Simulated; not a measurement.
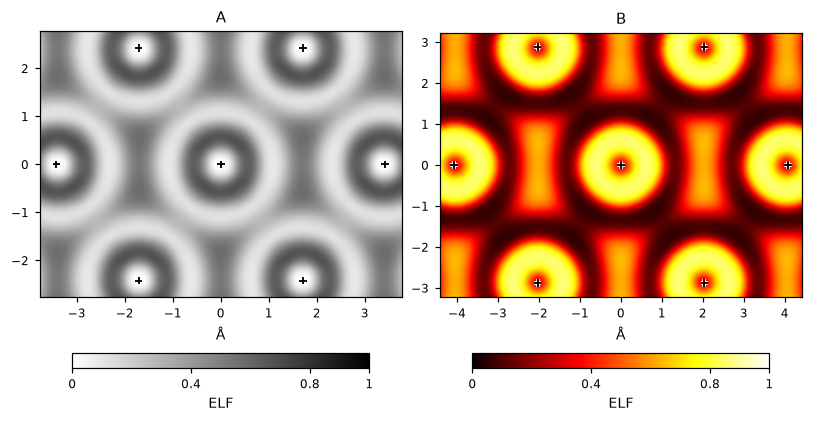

The ELF of 2 systems, each on a plane through atoms (crosses mark nuclei in the plane).

Method: DFT, r2SCAN, plane waves (500 eV) with PAW, scalar-relativistic.

System 1: Y, the (11̄0) plane of the conventional cell. Space group Im-3m; set up as Y, bcc; a generated structure, not necessarily the stable one; a base cell at its own volume; the program warned that a starting moment wasn't kept; spin-polarised, but the moments vanished.

```yaml
crystal:
  lattice:
    - [4.07183, 0.00000, 0.00000]
    - [0.00000, 4.07183, 0.00000]
    - [0.00000, 0.00000, 4.07183]
  atoms:
    - { symbol: Y, position: [0.00000, 0.00000, 0.00000] }
    - { symbol: Y, position: [0.50000, 0.50000, 0.50000] }
```

System 2: Ti, the (110) plane of the conventional cell. Space group Im-3m; set up as Ti, bcc; a generated structure, not necessarily the stable one; changed on purpose from its base cell (volume × 1.12); computed pressure about −9 GPa in this cell; spin-polarised.

```
Ti
1.0
     3.42265    0.00000    0.00000
     0.00000    3.42265    0.00000
     0.00000    0.00000    3.42265
Ti
2
Direct
  0.00000 0.00000 0.00000
  0.50000 0.50000 0.50000
```

Which map belongs to which system?

Panel A is system 2, Ti: the plane holds Ti. Ti–Ti (2.96 Å): the ELF is about 0.25 at the midpoint; no shared electron pair shows on this line. Panel B is system 1, Y: the plane holds Y. Y–Y (3.53 Å): the ELF is about 0.10 at the midpoint (no localised pair shows between them).

Timing: of two timed runs behind this (r2SCAN equation of state), the shorter took 7.4 s of wall time and the longer 12 s, on 2 threads of Arm Neoverse V2. Launch command: `dft run input.yaml --threads 2 --pin off --max-ram 6144MiB --backend cpu --events-out ev --progress --plain --runs-dir out`. The hosts were shared with other jobs. The program was a development build.
